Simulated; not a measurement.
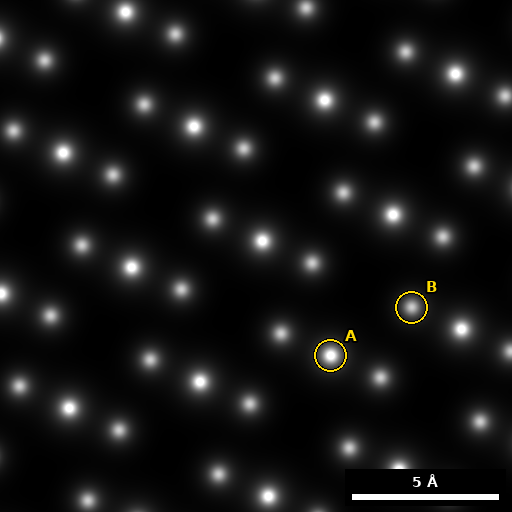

Map of the projected electrostatic potential of ThI2 (Fm-3m, No. 225) along [110]. Computed as the sum of neutral-atom potentials (tabulated electron scattering factors, B = 0.5 Å²) projected along the beam and smoothed by 0.25 Å; brighter is more positive. Model: the input geometry of an electronic-structure calculation (not necessarily at equilibrium); the starting structure was generated, so it need not be a known form of this composition.

```cif
data_structure
_symmetry_space_group_name_H-M 'Fm-3m'
_symmetry_Int_Tables_number 225
_cell_length_a 7.4847
_cell_length_b 7.4847
_cell_length_c 7.4847
_cell_angle_alpha 90.000
_cell_angle_beta 90.000
_cell_angle_gamma 90.000
_cell_volume 419.30
loop_
_atom_site_label
_atom_site_type_symbol
_atom_site_symmetry_multiplicity
_atom_site_Wyckoff_symbol
_atom_site_fract_x
_atom_site_fract_y
_atom_site_fract_z
_atom_site_occupancy
Th1 Th 4 a 0.00000 0.00000 0.00000 1
I1 I 8 c 0.25000 0.75000 0.75000 1
```

Question: Assign the marked columns.

Answer: A: Th (1 Th per 5.29 Å along the beam; the brightest kind). B: I (1 I per 5.29 Å along the beam; about 70 % of the brightest peak). Brightness is counted from the darkest point of the image.

A run of the PBEsol single point behind this (3 atoms in its input) needed 14 s of wall time on 4 threads of Arm Neoverse N1. Launch command: `dft run input.yaml --threads 4 --pin off --max-ram 4096MiB --backend cpu --events-out ev --progress --plain --runs-dir out`. The host was shared, so the time is rough. The program was a development build.
